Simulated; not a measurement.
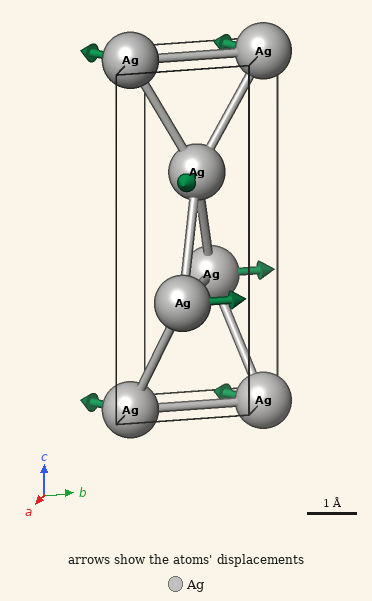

Phonons of crystalline Ag (a generated structure), at the zone centre. The optical levels lie at 41i, 44 (×2), 74, 138 (×2) cm⁻¹. One mode is drawn. The green arrows are the displacements of the atoms (eigenvector over the root of the mass), of arbitrary overall length and sign. A ball-and-stick model of the cell of the calculation, seen slightly off an axis.

Method: DFT PBE, scalar-relativistic, plane waves, PAW. (plane-wave cutoff 420 eV; k-point mesh 18 × 18 × 6; occupations fermi dirac; smearing width 0.15 eV; no spin polarisation)

The frequencies depend somewhat on the k-mesh and the smearing.

**To which level does it belong?**

The level at 44 cm⁻¹. This is the E₁ mode (doubly degenerate; one member of the set is drawn), optical level 2 of 4, counted from below (1 lower level is imaginary, so the structure is unstable), infrared- and Raman-active by symmetry. Atoms of one kind move against one another, with no net shift of their sublattice. In this calculation the crystal has no gap, so free carriers would screen its infrared response.

Timing: the PBE phonon run behind this needed 6.8 min (wall time) on one thread of Arm Neoverse N1, with a peak memory of 1.8 GiB. Command: `dft run input.yaml --threads 1 --pin off --max-ram 2560MiB --backend cpu --events-out ev --progress --plain --runs-dir out`. The host was shared, and the program was a development build.
